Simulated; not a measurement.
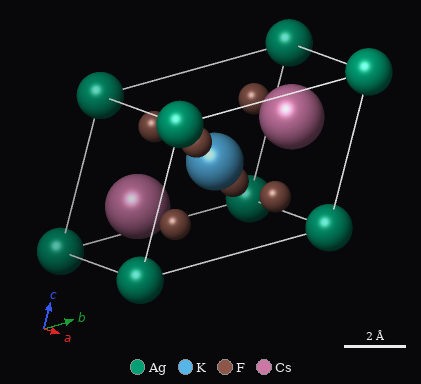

An orthographic spheres-only view of the structure, slightly off an axis. Thin lines show the simulation cell, with boundary atoms drawn in all their periodic places.

```
CELL_PARAMETERS angstrom
0.00000 4.66392 4.66392
4.66392 0.00000 4.66392
4.66392 4.66392 0.00000
ATOMIC_POSITIONS crystal
Ag 0.00000 0.00000 0.00000
K 0.50000 0.50000 0.50000
F 0.76500 0.23500 0.23500
F 0.23500 0.76500 0.23500
F 0.23500 0.76500 0.76500
F 0.76500 0.23500 0.76500
F 0.23500 0.23500 0.76500
F 0.76500 0.76500 0.23500
Cs 0.25000 0.25000 0.25000
Cs 0.75000 0.75000 0.75000
```

Results below were computed with an electronic-structure code, DFT, PAW plane waves, r2SCAN; the settings were a cutoff energy of 500 eV, a 6×6×6 mesh of k-points, Fermi-Dirac smearing of 0.13 eV, no spin polarisation.

> How charged are the atoms, by the Bader scheme?

Cs +0.93 e; K +0.89 e; Ag +1.42 e; F -0.69 e.

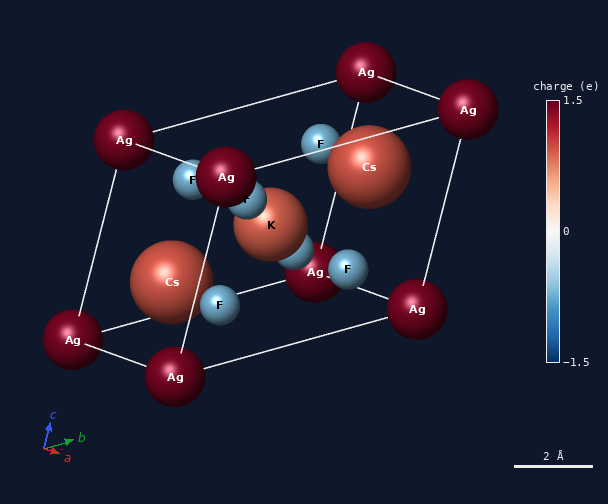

The atoms coloured by those charges.

Where the cell comes from: a generated cell, made by putting these elements into a known structure type (the compound may or may not exist in this form). No relaxation was applied. It went into a calculation with the program.

At this level of theory the cell isn't at rest (force components up to 1.0 eV/Å), so its distances can differ from those at equilibrium, the more so the softer the solid.

Time and hardware: the run behind this (10 atoms in its input) needed 71 s of wall time on one thread of Intel Xeon 6975P-C (Granite Rapids). The command was `dft run input.yaml --threads 1 --pin off --max-ram 2560MiB --backend cpu --events-out ev --progress --plain --runs-dir out`. The host was shared with other jobs. The program was a development build.
